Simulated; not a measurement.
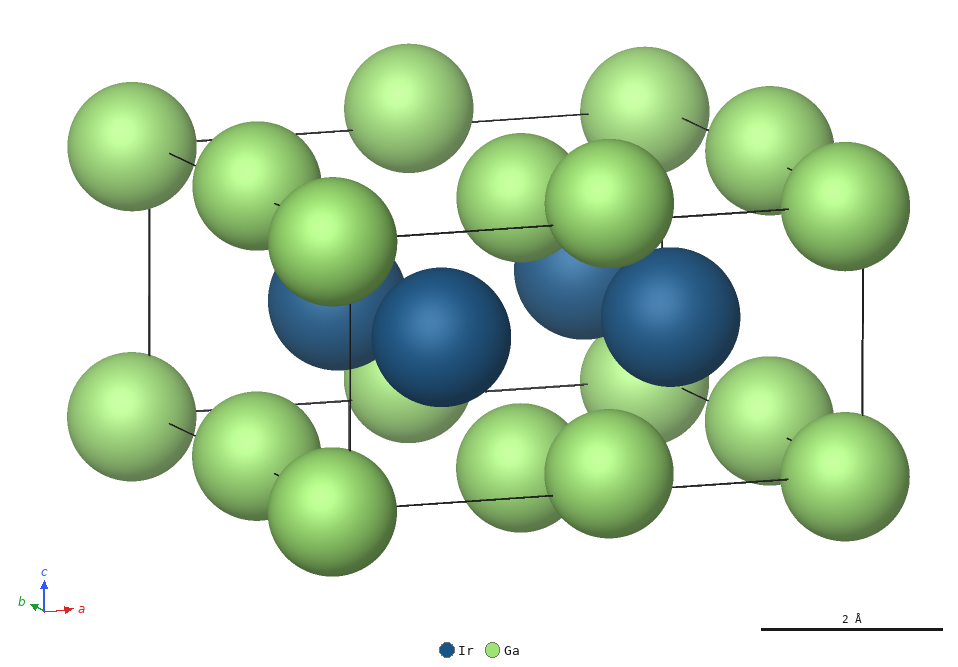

Structure drawing (spheres-only), viewed slightly off an axis. One simulation cell is outlined, and atoms on its boundary appear in each equivalent place. Some neighbours outside the box are added.

```yaml
crystal:
  lattice:
    - [6.09170, -0.00248, -0.00936]
    - [-0.00248, 6.11496, -0.01059]
    - [-0.00468, -0.00529, 3.04553]
  atoms:
    - { symbol: Ir, position: [0.27675, 0.25249, 0.51197] }
    - { symbol: Ir, position: [0.26773, 0.74621, 0.47464] }
    - { symbol: Ir, position: [0.72198, 0.24824, 0.53050] }
    - { symbol: Ir, position: [0.73507, 0.71430, 0.53923] }
    - { symbol: Ga, position: [0.97112, 0.01425, 0.98943] }
    - { symbol: Ga, position: [0.01069, 0.49211, 0.02246] }
    - { symbol: Ga, position: [0.50855, 0.00869, 0.06285] }
    - { symbol: Ga, position: [0.50238, 0.43280, 0.93573] }
```

All computed values are from DFT, PAW plane waves, r2SCAN+U. Settings: a cutoff energy of 500 eV, k-grid 3×3×6, Fermi-Dirac smearing of 0.028 eV, U_eff = 1.31 eV on Ir d, collinear spins.

How charged are the atoms, by the Bader scheme?

Ga +0.77 to +0.95 e; Ir -0.98 to -0.74 e.

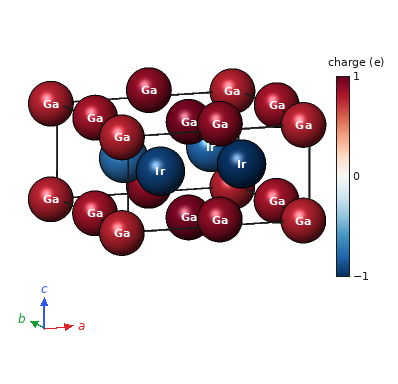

The atoms coloured by those charges.

The structure is a known structure type with the cell strained and the atoms shaken on purpose; no relaxation was done. It went into a calculation with the program.

At this level of theory the cell isn't at rest (compressed, at 10 GPa and force components up to 7.6 eV/Å), so its distances can differ from those at equilibrium, the more so the softer the solid.

Timing: the run behind this (8 atoms in its input) took 5.1 min on one thread (processor not recorded). Launch command: `dft run input.yaml --threads 1 --pin off --max-ram 2560MiB --backend cpu --events-out ev --progress --plain --runs-dir out`. The program was a development build.
